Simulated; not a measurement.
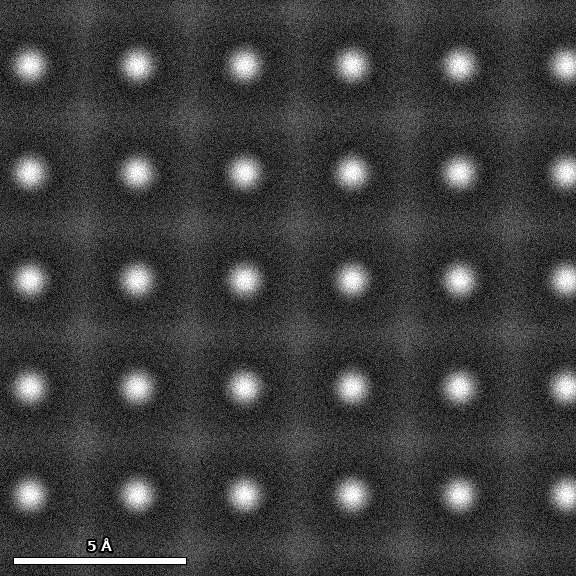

HRTEM-like image of In2O (Fm-3m, No. 225). Simulated in the weak-phase-object approximation with neutral-atom potentials: 300 kV, Cs = −20 µm, defocus +75 Å (negative is underfocus), defocus spread 15 Å, aperture 1.36 1/Å. Shot noise was added. Atomic positions: coordinates from a relaxation with the program, DFT PBEsol, scalar-relativistic, plane waves, PAW; the starting structure was generated, so it need not be a known form of this composition.

```xyz
12
Lattice="6.2569 0.0000 0.0000 0.0000 6.2569 0.0000 0.0000 0.0000 6.2569" Properties=species:S:1:pos:R:3 pbc="T T T"
In    1.5642    4.6927    4.6927
In    1.5642    1.5642    4.6927
O     0.0000    0.0000    0.0000
In    1.5642    1.5642    1.5642
In    1.5642    4.6927    1.5642
O     0.0000    3.1285    3.1285
In    4.6927    4.6927    1.5642
In    4.6927    1.5642    1.5642
O     3.1285    0.0000    3.1285
In    4.6927    1.5642    4.6927
In    4.6927    4.6927    4.6927
O     3.1285    3.1285    0.0000
```

**Along which zone axis is the crystal seen: [221], [211], [110] or [001]? (Directions equivalent by symmetry count as one.)**

[001]. The projected cells are 1.47 × 2.33 Å, 108° for [221]; 2.21 × 3.61 Å, 90° for [211]; 3.83 × 3.83 Å, 109° for [110]; 3.13 × 3.13 Å, 90° for [001], and the image repeats as the [001] one does.

Cost: a run of the PBEsol cell relaxation behind this (3 atoms in its input) took 5.9 s (wall time) on 2 threads of Intel Xeon 6975P-C (Granite Rapids), with a peak memory of 0.45 GiB. Command: `dft run input.yaml --threads 2 --pin off --max-ram 7168MiB --backend cpu --events-out ev --progress --plain --runs-dir out`. The host was shared with other jobs. The program was a development build.
